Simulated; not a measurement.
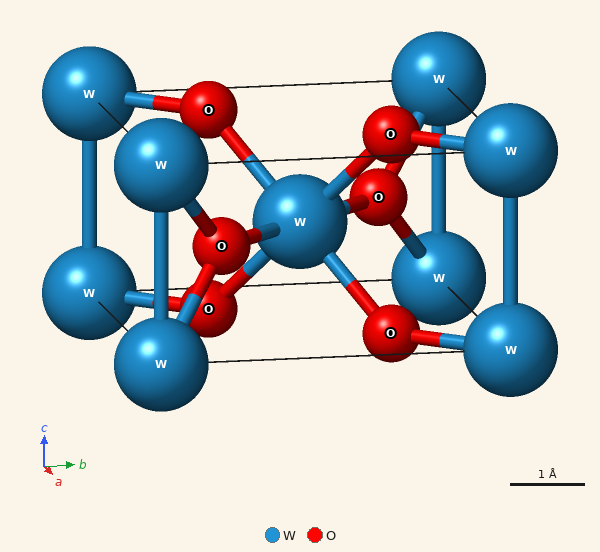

Figure 1. The input geometry (ball-and-stick view of the cell of the calculation, seen slightly off an axis). Near neighbours in the crystal (not all of them lie inside the picture): W has 6 O at 1.93 to 2.02 Å and 2 W at 2.75 Å; O has 3 W at 1.93 to 2.02 Å.

Geometry relaxation of WO2 (part 1 of 2)

The run: geometry relaxation of WO2 (P4₂/mnm, 6 atoms in the cell). Method and program: DFT, PBE, plane-wave PAW, default files, scalar-relativistic, spin-polarised.

Its volume is 0.98 times that of the source entry. It belongs to a series of runs on one base structure; here: volume scaled by 0.98, ions relaxed.

Output
```
Warning: output.stress: scf.convergence.dr2_threshold = 1e-7 eV (the SCF's general default) is looser than the 6e-10 eV advised for a printed stress (1e-10 eV for each atom of the cell: 6). What an SCF threshold leaves in a stress goes as its square root, and in the free energy as the threshold itself, and one threshold admits the most on a small cell: of the crystals measured, under no hybrid functional and no lock of the moments, on runs that ended without the residual-converged pass, on stresses that held no estimate of that error, the worst erred by over 100 MPa in a component at 1e-7 eV an atom and by under 5 at 1e-10. Every solve of this run answers to scf.convergence.dr2_threshold, and the tensor of one is reported: a single SCF on the reported geometry and on this run's grids (its basis.xc_grid and basis.ecutrho_ratio typed), with scf.convergence.dr2_threshold at 6e-10 eV or tighter, prints it and tightens no other solve. Else set scf.convergence.dr2_threshold to 6e-10 eV or tighter. The threshold is an SCF's pass mark: one that does not reach it within its budget of iterations ends unconverged, or closes short of it on a stop that the run arms, and scf.convergence.dr2_threshold's page says what that costs each kind of run
W: output.efg is read without spin–orbit coupling, which moves field gradients at and beside such atoms by some per cent and up to a factor of two; PAW files take it under magnetization.noncollinear and magnetization.spin_orbit
Engine: dft, x86_64-unknown-linux-gnu
Pseudopotentials: kind: paw
Pseudopotential: W, paw, valence charge 14, recommended cutoff 420 eV (normal), W.paw
Pseudopotential: O, paw, valence charge 6, recommended cutoff 420 eV (normal), O.paw
Functional definition: PBE
  parameter kappa = 0.804
  parameter beta = 0.06672455060314922
  exchange = pbe_x(kappa = kappa, mu = beta*pi^2/3)
  correlation = pbe_c(beta = beta)
Crystal: 6 atoms, lattice volume = 64.118 Å³
Basis set: ecut = 420 eV, 1269 PW (Γ), exchange–correlation on 72×72×40 points (8 copies of the dense FFT grid, shifted against one another)
Bands: 34, of which v1, the nominal top of the filled ones, is band 26 counted from 1 (25 counted from 0)
Symmetry: 16 space group operations
Space group: P42/mnm (ITA 136), of the structure as read, at distance tolerance 4.0e-5 Å
Magnetic group: BNS 136.495 (UNI 1155), of the structure as read, at distance tolerance 4.0e-5 Å
k-points: 189 of 1700
Non-local potential: W, projectors of the file, l = 0: 3, l = 1: 2, l = 2: 2, l = 3: 1
Non-local potential: O, projectors of the file, l = 0: 2, l = 1: 2, l = 2: 1
PAW form: soft (Blöchl's): semilocal exchange-correlation on the pseudo side does not see the compensation charge
PAW one-centre angular grid: W, 590 points (default); XC on 64 Gauss nodes
PAW one-centre angular grid: O, 110 points (default); XC on 64 Gauss nodes
Initial density: superposition of atomic densities (chi_scale 0.1, normalization cell, long waves kept (reshape's long-wave potential 0.00 eV rms))
Starting moments: Σ|m| = 4 μB on 2 of 6 sites
Initial wavefunctions: pseudopotential atomic-orbital guess
Functional: x = pbe(κ = 0.804, μ = 0.2195149727645171), c = pbe(β = 0.06672455060314922)
SCF iter   1: F=—  HF=-23041.239772 eV  |F-HF|=—  |Δ(HF+E_count)|=         —  Δρ=6.63e-2 (↑6.63e-2 ↓6.40e-2)  dr2=9.07e0  dr2_m=3.41e-1  M=2.071 μB ∫|m|=2.287 μB  β_m=0.30  ethr=3.10e-3  ⟨swp⟩=6.0  Hψ=54266  notcnv=0  defer=14
Mixer restart at iter 1: flushing history
preconditioner: auto → Kerker (q_TF=auto, 2.635 Å⁻¹)  [metal: Δε(μ)=0.006 eV  Ē_g=13.519 eV  σ=0.050 eV  W_gap=0.03  n_scr=22 (ndim 8)  ℏωp=27.8 eV  f_vac=0.000  D(μ)=3.01/eV (n_scr^D=30)]
spin=Collinear: Kerker preconditioning applied to the charge; magnetization (m = ρ↑ − ρ↓) channel mixes plain (no charge-response kernel on spin).
SCF iter   2: F=—  HF=-23039.757196 eV  |F-HF|=—  |Δ(HF+E_count)|=    1.48e0  Δρ=3.94e-2 (↑3.94e-2 ↓3.60e-2)  dr2=2.56e0  dr2_m=2.22e-1  M=1.786 μB ∫|m|=2.030 μB  β_m=0.46  ethr=3.10e-3  ⟨swp⟩=2.1  Hψ=23378  notcnv=0  defer=684
SCF iter   3: F=—  HF=-23039.640671 eV  |F-HF|=—  |Δ(HF+E_count)|=   1.17e-1  Δρ=1.81e-2 (↑1.79e-2 ↓1.81e-2)  dr2=1.85e-1  dr2_m=9.45e-2  M=1.182 μB ∫|m|=1.440 μB  β_m=0.73  ethr=3.10e-3  ⟨swp⟩=2.2  Hψ=21882  notcnv=0  defer=687
SCF iter   4: F=—  HF=-23040.290236 eV  |F-HF|=—  |Δ(HF+E_count)|=         —  Δρ=1.16e-2 (↑1.02e-2 ↓1.16e-2)  dr2=1.69e-2  dr2_m=6.77e-2  M=0.195 μB ∫|m|=0.296 μB  β_m=0.73  ethr=3.56e-4  ⟨swp⟩=2.9  Hψ=25871  notcnv=0  defer=629
Mixer restart at iter 4: flushing history
SCF iter   5: F=—  HF=-23040.294010 eV  |F-HF|=—  |Δ(HF+E_count)|=   3.77e-3  Δρ=5.19e-3 (↑4.61e-3 ↓5.19e-3)  dr2=6.80e-3  dr2_m=1.33e-2  M=0.106 μB ∫|m|=0.156 μB  β_m=0.87  ethr=3.26e-5  ⟨swp⟩=2.3  Hψ=24425  notcnv=0  defer=677
SCF iter   6: F=—  HF=-23040.299465 eV  |F-HF|=—  |Δ(HF+E_count)|=   5.46e-3  Δρ=6.69e-4 (↑5.80e-4 ↓6.69e-4)  dr2=9.42e-4  dr2_m=1.12e-4  M=0.013 μB ∫|m|=0.019 μB  β_m=0.93  ethr=1.31e-5  ⟨swp⟩=2.0  Hψ=24624  notcnv=0  defer=677
SCF iter   7: F=—  HF=-23040.300158 eV  |F-HF|=—  |Δ(HF+E_count)|=   6.92e-4  Δρ=2.52e-4 (↑2.52e-4 ↓1.85e-4)  dr2=7.85e-5  dr2_m=1.98e-5  M=-0.005 μB ∫|m|=0.007 μB  β_m=0.97  ethr=1.81e-6  ⟨swp⟩=2.3  Hψ=21131  notcnv=0  defer=625
SCF iter   8: F=—  HF=-23040.300216 eV  |F-HF|=—  |Δ(HF+E_count)|=   5.83e-5  Δρ=5.77e-5 (↑5.45e-5 ↓5.77e-5)  dr2=5.48e-6  dr2_m=1.00e-6  M=-0.001 μB ∫|m|=0.002 μB  β_m=0.98  ethr=1.51e-7  ⟨swp⟩=2.1  Hψ=18990  notcnv=0  defer=625
SCF iter   9: F=—  HF=-23040.300221 eV  |F-HF|=—  |Δ(HF+E_count)|=   4.80e-6  Δρ=1.16e-5 (↑1.16e-5 ↓1.16e-5)  dr2=1.09e-7  dr2_m=4.76e-8  M=-0.000 μB ∫|m|=0.000 μB  β_m=0.99  ethr=1.05e-8  ⟨swp⟩=2.0  Hψ=19860  notcnv=0  defer=625
SCF iter  10: F=-23040.300221 eV  HF=-23040.300221 eV  |F-HF|=2.45e-9  |Δ(HF+E_count)|=   8.45e-8  Δρ=3.18e-6 (↑3.18e-6 ↓2.13e-6)  dr2=1.12e-8  dr2_m=1.41e-9  M=-0.000 μB ∫|m|=0.000 μB  ethr=2.10e-10  ⟨swp⟩=6.9  Hψ=80782  notcnv=0
WARN: the starting moments were not kept: the SCF closed with an absolute magnetisation of 7.0e-5 μB, where they sum to 4 μB in size (2 sites). That is at most 0.1 of that sum. Measured as dr2_m measures the in/out step, that magnetisation stands 7.2e-10 eV from none, at or under the dr2_threshold of 1.0e-5 eV: it is no larger than a step whose dr2_m would equal this threshold. The system may hold no moment; this SCF shows only that its start led to no more than that. To try another start: raise the starting moments (crystal.atoms[].spin, magnetization.per_species, magnetization.initial_magnetization, or on a non-collinear deck that types none of these the spinor_matrix: blocks that start its atoms; where the total moment is fixed, keep their sum and leave initial_magnetization as it is; typed ones take the place of any that the run laid by itself, positive ones on a crystal's lanthanoids without a Hubbard term where scf.initial_density.shell_occupations: [] is typed) or, if the notice of its spin-set hold's release reads "site moments contracting" or "site moments show no strong build", lengthen the hold (scf.mixing.spin_hold: { on: { confirm: 4 } }). Each may lead to a state that holds a moment. A second SCF, from the converged charge density, with the starting moments and any scf.initial_density.shell_occupations laid on it anew, would have followed, and was not run: the deck does not ask for one (magnetization.retry_lost_moments is false, the default). To let it run, set magnetization.retry_lost_moments: true and run the deck again, where that key's refused combinations let it; where memory then withholds it, that run's warning says so.
SCF 1 converged in 10 iterations: F = -23040.300221 eV  dr2 = 1.12e-8
  greatest PAW one-centre occupation: 1.000 electrons in one spin orbital (limit 2), on the W atom at site 1 (counted from 0), in its partial waves of l = 0
relax step   1: F+E_penalty+E_count = -23040.30022099 eV  Δ(F+E_penalty+E_count) = +0.000e0 eV  max|allowed force component| = 2.122e-2 eV/Å  Δτ_max = 0.0000 Å  (10 SCF iters, dr2 threshold 1.00e-5 eV, accepted)
Initial density: handed on by an earlier stage of this run
Starting moments: Σ|m| = 4 μB on 2 of 6 sites; this step starts from the density that it was given
Initial wavefunctions: those handed on with the density
iter 1 solved again at ethr=1.30e-8 eV; its pass at ethr=3.10e-3 eV (dr2=6.75e-6 eV) is discarded
SCF iter   1: F=—  HF=-23040.300269 eV  |F-HF|=—  |Δ(HF+E_count)|=         —  Δρ=5.79e-5 (↑5.79e-5 ↓5.74e-5)  dr2=6.93e-6  dr2_m=1.70e-9  M=-0.000 μB ∫|m|=0.000 μB  β_m=0.65  ethr=1.30e-8  ⟨swp⟩=2.0  Hψ=38110  notcnv=0  defer=552
preconditioner: auto → Kerker (q_TF=auto, 2.396 Å⁻¹)  [metal: Δε(μ)=0.008 eV  Ē_g=12.576 eV  σ=0.050 eV  W_gap=0.04  n_scr=10 (ndim 8)  ℏωp=27.8 eV  f_vac=0.039  D(μ)=2.00/eV (n_scr^D=10)]
spin=Collinear: Kerker preconditioning applied to the charge; magnetization (m = ρ↑ − ρ↓) channel mixes plain (no charge-response kernel on spin).
SCF iter   2: F=—  HF=-23040.300268 eV  |F-HF|=—  |Δ(HF+E_count)|=   1.43e-6  Δρ=2.68e-5 (↑2.68e-5 ↓2.63e-5)  dr2=1.50e-6  dr2_m=5.52e-10  M=-0.000 μB ∫|m|=0.000 μB  β_m=0.65  ethr=1.30e-8  ⟨swp⟩=2.0  Hψ=18871  notcnv=0  defer=552
SCF iter   3: F=—  HF=-23040.300268 eV  |F-HF|=—  |Δ(HF+E_count)|=   4.39e-7  Δρ=4.89e-6 (↑4.89e-6 ↓4.86e-6)  dr2=2.30e-8  dr2_m=4.05e-11  M=-0.000 μB ∫|m|=0.000 μB  β_m=0.73  ethr=2.89e-9  ⟨swp⟩=2.3  Hψ=21056  notcnv=0  defer=552
SCF iter   4: F=-23040.300268 eV  HF=-23040.300268 eV  |F-HF|=1.12e-9  |Δ(HF+E_count)|=   1.72e-8  Δρ=1.43e-6 (↑1.40e-6 ↓1.43e-6)  dr2=1.94e-9  dr2_m=6.28e-12  M=-0.000 μB ∫|m|=0.000 μB  ethr=4.43e-11  ⟨swp⟩=6.0  Hψ=75654  notcnv=0
the starting moments were not kept: the SCF closed with an absolute magnetisation of 5.0e-6 μB, where they sum to 4 μB in size (2 sites). That is at most 0.1 of that sum. Measured as dr2_m measures the in/out step, that magnetisation stands 4.4e-12 eV from none, at or under the dr2_threshold of 1.0e-7 eV: it is no larger than a step whose dr2_m would equal this threshold.
SCF 2 converged in 4 iterations: F = -23040.300268 eV  dr2 = 1.94e-9
  greatest PAW one-centre occupation: 1.000 electrons in one spin orbital (limit 2), on the W atom at site 0 (counted from 0), in its partial waves of l = 0
relax step   2: F+E_penalty+E_count = -23040.30026763 eV  Δ(F+E_penalty+E_count) = -4.664e-5 eV  max|allowed force component| = 5.915e-3 eV/Å  Δτ_max = 0.0006 Å  (4 SCF iters, accepted)
```

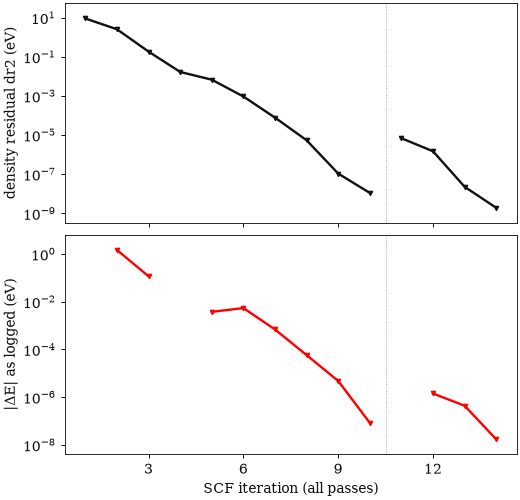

Figure 2. Convergence of the self-consistent field: density residual dr2 and size of the energy change against the SCF iteration. The dotted lines part the SCF passes of the relaxation: geometry steps, rejected trials and re-solves on a re-selected basis. The passes take 10 and 4 iterations.

```
NSCF: frozen V_eff on 189 k-points
the band table was solved once a step of the walk had ended and its energy, with any forces and stress, was formed, with the checks that follow a solve (59187 applications of the Hamiltonian). They found nothing against the state; the energy, forces and stress were not computed again (output.eigenvalues in the input reference)
SCF converged after 4 iterations
Magnetization: -0.0000 μB (26.0000 up, 26.0000 down)
Absolute magnetization: 0.0000 μB (∫|ρ↑−ρ↓|, with the PAW one-centre terms)
Spin contamination: 0.0000 ħ² per cell (⟨S²⟩ above its minimum at these occupations)
Per-site moments (μB) at R_I (Å): [(-7.054679760731345e-7, 0.7964214710908549), (-7.054679761027239e-7, 0.7964214710908551), (-1.974827504701016e-7, 0.796421471090855), (-1.9748275034710612e-7, 0.7964214710908551), (-1.974827504866139e-7, 0.7964214710908549), (-1.9748275039561263e-7, 0.7964214710908551)]
Free energy (F): -23040.300268 eV
Harris-Foulkes:  -23040.300268 eV  (|F-HF|=1.12e-9)
Internal energy: -23040.284310 eV  (E = F + TS)
E sigma→0 (E₀):  -23040.292289 eV
Entropy (-TS):   -0.015958 eV (-2.660 meV/atom)
Fermi energy:    15.366913 eV
--- Per-component energies (eV) ---
  E_band       = -306.207880
  E_kinetic    = 1611.830173
  E_local      = -3035.569461  (includes V_loc(G=0)·N_el)
  E_nonlocal   = 193.101462
  E_hartree    = 1086.537389
  E_xc         = -828.872805
  E_vxc        = -854.093038  (∫ρ·V_xc dr)
  E_paw        = -17758.906640  (= ΣΔE_a)
  E_vpaw       = -394.561684  (= ΣTr[D̂ρ^β])
  E_aug_tail   = 0.009675  (compensation charges beyond the density's cutoff)
  E_ewald      = -4308.414102
  E_smearing   = -0.015958  (= −TS)
  E_closure    = -0.000000  (closes the sum)
  Σ components = -23040.300268   (vs F -23040.300268, Δ=0.00e0)
--- Forces (eV/Å), atoms counted from 1 ---
  atom   1  W     -0.00000000    -0.00000000    -0.00000000
  atom   2  W     -0.00000000    -0.00000000    -0.00000000
  atom   3  O     -0.00591496    -0.00591496    -0.00000000
  atom   4  O      0.00591496    -0.00591496     0.00000000
  atom   5  O      0.00591496     0.00591496     0.00000000
  atom   6  O     -0.00591496     0.00591496    -0.00000000
  max |Σ_I F_I| component: 1.21e-17 eV/Å
--- Stress (GPa, compression-positive) ---
       24.685526       0.000000       0.000000
        0.000000      24.685526       0.000000
        0.000000       0.000000       4.629486
  P = ⅓ Tr σ = 18.0002 GPa (180.002 kbar)
```

Timing: the run behind this (6 atoms in its input) took 56 s on one thread of Intel Xeon 6975P-C (Granite Rapids), with a peak memory of 1 GiB. Launch command: `dft run input.yaml --threads 1 --pin off --max-ram 3072MiB --backend cpu --events-out ev --progress --plain --runs-dir out`. The host was shared with other jobs. The program was a development build.
